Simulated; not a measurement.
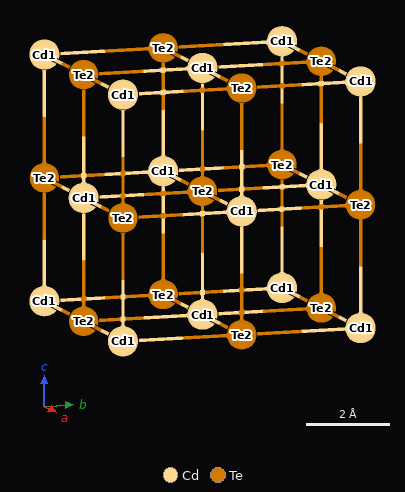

Figure 1. The structure (ball-and-stick view of the cell 4 times as large as that of the calculation, set on its symmetry axes, seen slightly off an axis; atoms are numbered from 1 in the order of the input).

**CdTe: a failed or faulty run and its cure**

System: CdTe (Fm-3m, 2 atoms in the cell).
Method of the first run: DFT, r2SCAN, plane waves, PAW.

The structure was built on a prototype by a generator. The geometry comes from this level: r2SCAN. Text and figures count atoms from 1; the logs count them from 0 in places.

**Input, the first run**
```yaml
crystal:
  lattice:
    - [0.0, 3.0443556749, 3.0443556749]
    - [3.0443556749, 0.0, 3.0443556749]
    - [3.0443556749, 3.0443556749, 0.0]
  atoms:
    - { symbol: Cd, position: [0.0, 0.0, 0.0] }
    - { symbol: Te, position: [0.5, 0.5, 0.5] }
kpoints:
  mp_grid: { grid: [6, 6, 6] }
hamiltonian:
  xc: r2scan
scf:
  occupations: { method: fermi_dirac, width: 0.02 }
  n_extra_bands: 4
  mixing: { beta: 5.0 }
  max_iter: 73
output:
  forces: true
  stress: true
  eigenvalues: true
```

Launched with:
```bash
dft run input.yaml --threads 4 --pin off --max-ram 3686MiB --backend cpu --events-out ev --progress --plain --runs-dir out
```

Hardware: 4 threads of Arm Neoverse N1, 24 GiB of memory available, shared host.

**Output (the first run)**
```
Error: invalid value for `scf.mixing.beta`: must be finite and in (0, 1]; got 5
```

**Diagnose this run and give a change of the input that cures it.**

Some settings of this run were drawn to be unusual or wrong. The program refused the input: “invalid value for `scf.mixing.beta`: must be finite and in (0, 1]; got 5”

A run of the same system that converges differs from this input as follows (lines with − go, lines with + come):
```diff
-  mixing: { beta: 5.0 }
-  max_iter: 73
```

**Output, shortened to warnings, some set-up lines, iterations and results (the second run)**
```
Basis set: ecut = 500 eV, 1459 PW (Γ), exchange–correlation on 128×128×128 points (64 copies of the dense FFT grid, shifted against one another)
Symmetry: 48 space group operations
k-points: 16 of 216
Initial density: superposition of atomic densities (neutral atoms: chi_scale 0, normalization atom), corrected by the library's trained network
[...]
SCF iter   1: F=—  HF=-15263.782029 eV  |F-HF|=—  |Δ(HF+E_count)|=         —  Δρ=6.27e-3  dr2=1.65e-2  dr2_τ=1.15e-2  ethr=1.77e-3  ⟨swp⟩=6.1  Hψ=1648  notcnv=0
SCF iter   2: F=—  HF=-15263.793826 eV  |F-HF|=—  |Δ(HF+E_count)|=   1.18e-2  Δρ=1.84e-3  dr2=1.12e-3  dr2_τ=7.29e-5  ethr=4.59e-5  ⟨swp⟩=2.9  Hψ=867  notcnv=0
SCF iter   3: F=—  HF=-15263.793804 eV  |F-HF|=—  |Δ(HF+E_count)|=   2.20e-5  Δρ=1.07e-3  dr2=3.90e-4  dr2_τ=2.24e-5  ethr=3.10e-6  ⟨swp⟩=2.0  Hψ=704  notcnv=0
SCF iter   4: F=—  HF=-15263.793656 eV  |F-HF|=—  |Δ(HF+E_count)|=   1.48e-4  Δρ=1.44e-4  dr2=6.98e-6  dr2_τ=5.75e-7  ethr=1.08e-6  ⟨swp⟩=2.0  Hψ=576  notcnv=0
SCF iter   5: F=—  HF=-15263.793655 eV  |F-HF|=—  |Δ(HF+E_count)|=   3.31e-7  Δρ=2.76e-5  dr2=6.13e-7  dr2_τ=5.06e-9  ethr=1.94e-8  ⟨swp⟩=2.0  Hψ=632  notcnv=0
SCF iter   6: F=-15263.793655 eV  HF=-15263.793655 eV  |F-HF|=1.02e-8  |Δ(HF+E_count)|=   1.41e-7  Δρ=5.95e-6  dr2=1.44e-8  dr2_τ=5.43e-10  ethr=2.78e-10  ⟨swp⟩=6.9  Hψ=1560  …
SCF 1 converged in 6 iterations: F = -15263.793655 eV  dr2 = 1.44e-8
SCF converged after 6 iterations
Free energy (F): -15263.793655 eV
Harris-Foulkes:  -15263.793655 eV  (|F-HF|=1.02e-8)
Internal energy: -15263.792382 eV  (E = F + TS)
E sigma→0 (E₀):  -15263.793019 eV
Entropy (-TS):   -0.001273 eV (-0.637 meV/atom)
Fermi energy:    10.085620 eV
--- Per-component energies (eV) ---
  E_band       = -734.426279
  E_kinetic    = 685.774634
  E_local      = -4574.529037  (includes V_loc(G=0)·N_el)
  E_nonlocal   = -275.082852
  E_hartree    = 2358.458299
  E_xc         = -283.355493
  E_vxc        = -356.930472  (∫ρ·V_xc dr)
  E_paw        = -8793.546658  (= ΣΔE_a)
  E_vpaw       = -954.423310  (= ΣTr[D̂ρ^β])
  E_aug_tail   = -0.000031  (compensation charges beyond the density's cutoff)
  E_vtau       = 23.850873  (kinetic-family band-sum trace: ∫τ·v_τ [+ j·A + Jᵃ·Aᵃ] dr)
  E_ewald      = -4381.231328
  E_core_change = -0.279915  (= ΣΔE_core)
  E_smearing   = -0.001273  (= −TS)
  E_closure    = -0.000000  (closes the sum)
  Σ components = -15263.793655   (vs F -15263.793655, Δ=0.00e0)
--- Forces (eV/Å), atoms counted from 1 ---
  atom   1  Cd    -0.00000000     0.00000000     0.00000000
  atom   2  Te     0.00000000    -0.00000000    -0.00000000
  max |Σ_I F_I| component: 2.08e-29 eV/Å
--- Stress (GPa, compression-positive) ---
       -0.026810       0.000000      -0.000000
        0.000000      -0.026810      -0.000000
        0.000000       0.000000      -0.026810
  P = ⅓ Tr σ = -0.0268 GPa (-0.268 kbar)
```

**The two runs side by side**

| quantity | the first run | the second run |
| --- | --- | --- |
| outcome | refused | converged |
| free energy per atom (eV) | – | −7631.8968 |
| gap on the mesh (eV) | – | 0.00 |
| pressure (GPa) | – | −0.03 |
| volume per atom (Å³) | – | 28.22 |
| largest force (eV/Å) | – | 0.000 |
| SCF iterations | – | 6 |
| irreducible k-points | – | 16 |
| plane waves at Γ | – | 1459 |
